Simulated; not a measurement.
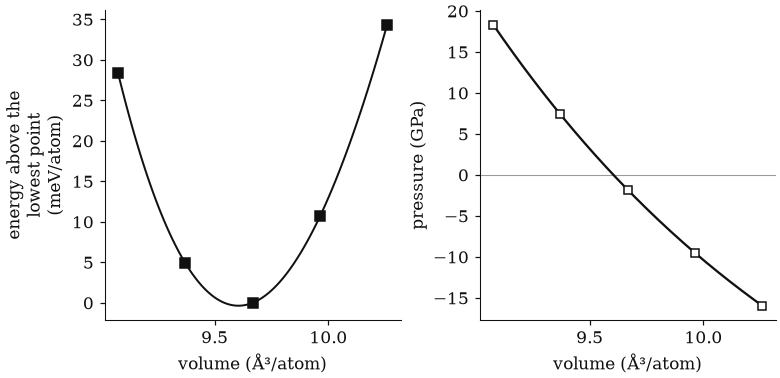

Plotted: energy above the lowest point and pressure against volume for RhO₂, space group Fm-3m (No. 225) (one of a set of cubic test structures, which need not be the stable phase).

How it was computed, with a development build: equation of state of a cubic crystal from periodic Kohn-Sham density functional theory without spin, third-order Birch-Murnaghan fit to the free energies; pressure corrected for the finite basis. Level: r2SCAN.

- structure type: fluorite
- atoms in cell: 3
- space group number: 225
- lattice centring: face-centred primitive
- k mesh: 12×12×12
- occupation method: Fermi–Dirac
- occupation width: 0.1 eV
- wave cutoff: 700 eV
- datasets: hard PAW
- density tolerance: 1e−09 eV
- bands: 19
- density cutoff ratio: 4
- search for lower states: default
- xc grid level: 2

What equilibrium volume and bulk modulus follow from the curve?

Answer. A third-order Birch–Murnaghan fit gives V0 = 9.60 Å³/atom, B0 = 283 GPa and B′ = 4.7.

What does the pressure do across the range?

Answer. It falls from 18.3 GPa at volume 9.08 Å³/atom to −16.0 GPa at 10.26 Å³/atom, and changes sign near 9.61 Å³/atom.

Note: cubic model structure, not the ambient form; no spin polarisation, a magnetic state may lie lower; pseudopotentials made with PBE, not this functional.
